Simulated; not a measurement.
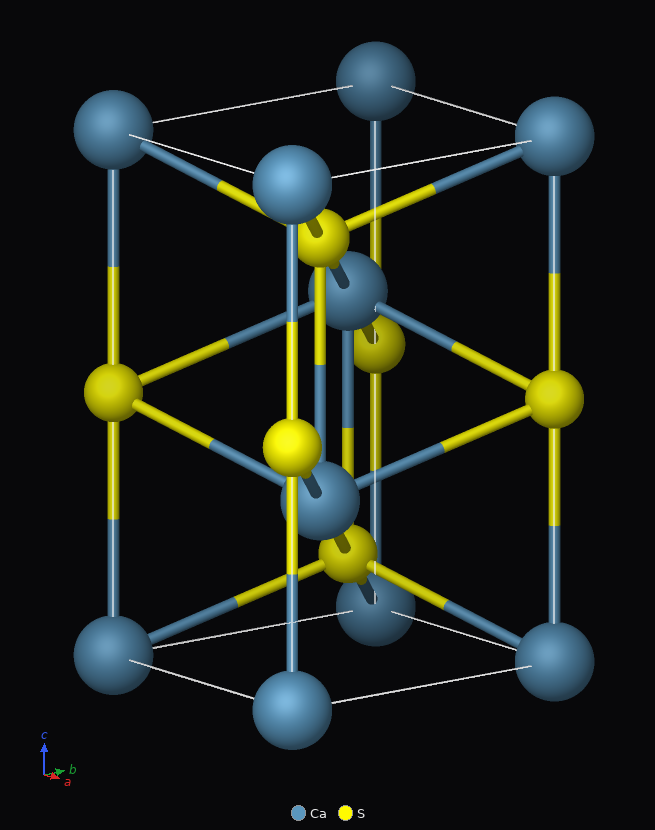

Crystal structure, ball-and-stick style, seen slightly off an axis. The lines enclose the conventional unit cell; boundary atoms appear with their images.

CaS, space group R-3m (No. 166), a = 4.917 Å, b = 4.917 Å, c = 5.875 Å, α = 90.00°, β = 90.00°, γ = 120.00°. The structure comes from a structure type filled with these elements by a generator (whether the compound takes this form wasn't checked). The cell was then strained or its atoms displaced on purpose. It was run through an electronic-structure code as a DFT input.

This one geometry was computed with an electronic-structure code (DFT, plane waves, PAW) at three levels of theory: HSE06, r2SCAN and PBE. It was relaxed with r2SCAN and then strained.

### How does the band gap change with the level of theory?

PBE: a gap of 1.31 eV, direct; r2SCAN: a gap of 1.76 eV, direct; HSE06: a gap of 2.24 eV, direct.

### Collect the results in a table.

| level | cutoff (eV) | k-mesh of the run's cell | gap (eV) | pressure (GPa) |
| --- | --- | --- | --- | --- |
| HSE06 | 420 | 6×6×6 | 2.24 | 1.7 |
| r2SCAN | 500 | 8×8×8 | 1.76 | 1.7 |
| PBE | 420 | 8×8×8 | 1.31 | 2.3 |

Gaps are taken on the k-mesh, the band path or extra points of each run.

Wall time of the runs with 2 atoms in the input: PBE single point, 0.65 s; r2SCAN single point, 1.2 s; HSE06 single point, 14 s. They ran on 4 threads (processor not recorded). The times give a sense of scale, and aren't a controlled comparison. The program was a development build.
